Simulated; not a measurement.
Single-point calculation, with input and output: Ta

The run: single-point calculation of Ta (Pmmm, 1 atom in the cell). Method and program: DFT PBE, scalar-relativistic, plane waves, PAW, no spin polarisation.

The structure was made by a generator, so it may or may not be a known phase.

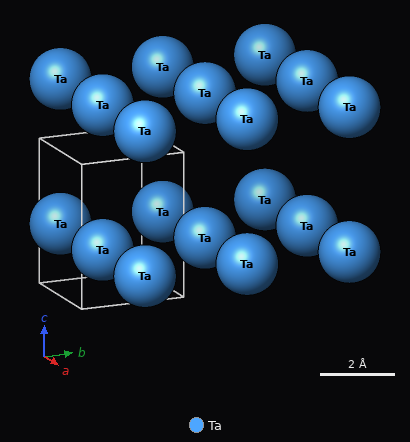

*The structure (spheres-only view of the cell of the calculation, repeated 3 × 2 × 2, seen slightly off an axis). An atom can appear more than once, as a periodic image.*

Key numbers

```tsv
quantity	value
outcome	converged
space group (tolerance 0.01 Å)	Pmmm (47)
electrons treated	13
free energy	−9929.3322 eV
Fermi energy	8.151 eV
gap on the k-point mesh	none (metallic)
pressure	−19.81 GPa
largest force (length of the vector)	under 0.001 eV/Å
hardware	1 thread of Intel Xeon @ 2.70GHz, 189 GiB of memory available, shared host
wall time	0.94 s
peak memory	0.3 GiB
```

Remarks

Spin–orbit coupling is left out, which matters for Ta. The cell is under a tension of 19.8 GPa at this level, so it is not at its volume of zero pressure.

Input
```yaml
crystal:
  lattice:
    - [2.85709732, 0.0, 0.0]
    - [0.0, 3.01659053, 0.0]
    - [0.0, 0.0, 4.06733015]
  atoms:
    - { symbol: Ta, position: [0.5, 0.0, 0.5] }
basis:
  ecutwfc: 420
kpoints:
  mp_grid: { grid: [6, 6, 4] }
hamiltonian:
  xc: pbe
scf:
  occupations: { method: gaussian, width: 0.1 }
  lower_state_search: "off"
output:
  forces: true
  stress: true
  eigenvalues: true
```

Launched with:
```bash
dft run input.yaml --threads 1 --pin off --max-ram 2560MiB --backend cpu --events-out ev --progress --plain --runs-dir out
```

What the program printed
```
Engine: dft, x86_64-unknown-linux-gnu
Pseudopotentials: kind: paw
Pseudopotential: Ta, paw, valence charge 13, recommended cutoff 420 eV (normal), Ta.paw
Functional definition: PBE
  parameter kappa = 0.804
  parameter beta = 0.06672455060314922
  exchange = pbe_x(kappa = kappa, mu = beta*pi^2/3)
  correlation = pbe_c(beta = beta)
Crystal: 1 atoms, lattice volume = 35.055 Å³
Basis set: ecut = 420 eV, 687 PW (Γ), exchange–correlation on 40×48×60 points (8 copies of the dense FFT grid, shifted against one another)
Bands: 11, of which v1, the nominal top of the filled ones, is band 7 counted from 1 (6 counted from 0)
Symmetry: 8 space group operations
Space group: Pmmm (ITA 47), of the structure as read, at distance tolerance 3.3e-5 Å
k-points: 48 of 144
Non-local potential: Ta, projectors of the file, l = 0: 3, l = 1: 2, l = 2: 2, l = 3: 1
PAW form: soft (Blöchl's): semilocal exchange-correlation on the pseudo side does not see the compensation charge
PAW one-centre angular grid: Ta, 590 points (default); XC on 64 Gauss nodes
Initial density: superposition of atomic densities (neutral atoms: chi_scale 0, normalization atom), corrected by the library's trained network
Initial wavefunctions: pseudopotential atomic-orbital guess
Functional: x = pbe(κ = 0.804, μ = 0.2195149727645171), c = pbe(β = 0.06672455060314922)
SCF iter   1: F=—  HF=-9929.332820 eV  |F-HF|=—  |Δ(HF+E_count)|=         —  Δρ=7.36e-3  dr2=1.30e-2  ethr=1.77e-3  ⟨swp⟩=5.0  Hψ=3029  notcnv=0
preconditioner: auto → none  [metal: Δε(μ)=0.045 eV  Ē_g=4.412 eV  σ=0.100 eV  W_gap=0.25  n_scr=6 (ndim 8)  ℏωp=14.0 eV  f_vac=0.000  D(μ)=2.18/eV (n_scr^D=20)  sad-step TF]
SCF iter   2: F=—  HF=-9929.331967 eV  |F-HF|=—  |Δ(HF+E_count)|=   8.52e-4  Δρ=3.90e-3  dr2=3.70e-3  ethr=1.00e-4  ⟨swp⟩=1.0  Hψ=914  notcnv=0
SCF iter   3: F=—  HF=-9929.332184 eV  |F-HF|=—  |Δ(HF+E_count)|=   2.17e-4  Δρ=4.06e-4  dr2=6.32e-5  ethr=2.84e-5  ⟨swp⟩=2.0  Hψ=615  notcnv=0
SCF iter   4: F=—  HF=-9929.332201 eV  |F-HF|=—  |Δ(HF+E_count)|=   1.66e-5  Δρ=9.01e-5  dr2=3.68e-6  ethr=4.86e-7  ⟨swp⟩=2.2  Hψ=666  notcnv=0
SCF iter   5: F=—  HF=-9929.332200 eV  |F-HF|=—  |Δ(HF+E_count)|=   9.15e-7  Δρ=2.70e-5  dr2=2.31e-7  ethr=2.83e-8  ⟨swp⟩=2.1  Hψ=660  notcnv=0
SCF iter   6: F=-9929.332200 eV  HF=-9929.332200 eV  |F-HF|=5.65e-9  |Δ(HF+E_count)|=   3.79e-8  Δρ=5.49e-6  dr2=1.18e-8  ethr=7.69e-10  ⟨swp⟩=4.9  Hψ=2045  notcnv=0
SCF 1 converged in 6 iterations: F = -9929.332200 eV  dr2 = 1.18e-8
  greatest PAW one-centre occupation: 0.999 electrons in one spin orbital (limit 2), on the Ta atom at site 0 (counted from 0), in its partial waves of l = 0
SCF converged after 6 iterations
Free energy (F): -9929.332200 eV
Harris-Foulkes:  -9929.332200 eV  (|F-HF|=5.65e-9)
Internal energy: -9929.320261 eV  (E = F + TS)
E sigma→0 (E₀):  -9929.326230 eV
Entropy (-TS):   -0.011939 eV (-11.939 meV/atom)
Fermi energy:    8.150538 eV
--- Per-component energies (eV) ---
  E_band       = -247.916939
  E_kinetic    = 356.607557
  E_local      = -1044.402520  (includes V_loc(G=0)·N_el)
  E_nonlocal   = 13.856522
  E_hartree    = 367.139880
  E_xc         = -213.341199
  E_vxc        = -197.221051  (∫ρ·V_xc dr)
  E_paw        = -8395.330133  (= ΣΔE_a)
  E_vpaw       = -111.040354  (= ΣTr[D̂ρ^β])
  E_aug_tail   = 0.000143  (compensation charges beyond the density's cutoff)
  E_ewald      = -1013.850511
  E_smearing   = -0.011939  (= −TS)
  E_closure    = -0.000000  (closes the sum)
  Σ components = -9929.332200   (vs F -9929.332200, Δ=0.00e0)
--- Forces (eV/Å), atoms counted from 1 ---
  atom   1  Ta     0.00000000     0.00000000    -0.00000000
  max |Σ_I F_I| component: 4.10e-29 eV/Å
--- Stress (GPa, compression-positive) ---
      -22.773819      -0.000000       0.000000
       -0.000000     -21.528621       0.000000
        0.000000       0.000000     -15.134556
  P = ⅓ Tr σ = -19.8123 GPa (-198.123 kbar)
--- Band table (eV; the first three rows and the last of 48) ---
  k-point 0: bands = ["-60.3128", "-26.9353", "-26.4571", "-26.1936", "2.4883", "6.1438", "6.6543", "10.8302", "11.4481", "12.6512", "13.0954"]
  k-point 1: bands = ["-60.3127", "-26.9433", "-26.4567", "-26.1932", "2.9041", "6.1771", "6.8591", "10.6629", "11.1855", "11.3112", "12.6572"]
  k-point 2: bands = ["-60.3126", "-26.9513", "-26.4563", "-26.1929", "3.3988", "6.2127", "7.2143", "9.5590", "10.5069", "11.1815", "12.6631"]
  k-point 47: bands = ["-60.2402", "-26.9009", "-26.8271", "-26.8254", "5.6757", "7.3588", "7.8343", "10.9047", "14.3542", "14.6255", "14.8709"]
```

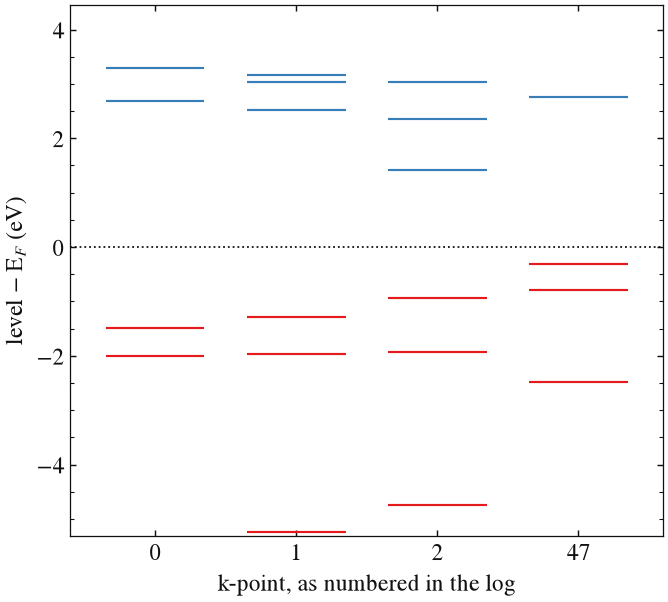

*Kohn–Sham levels near the Fermi level (dotted) at the few k-points that the log prints; levels within 0.02 eV of each other stand side by side.*

The system is metallic on the full mesh.
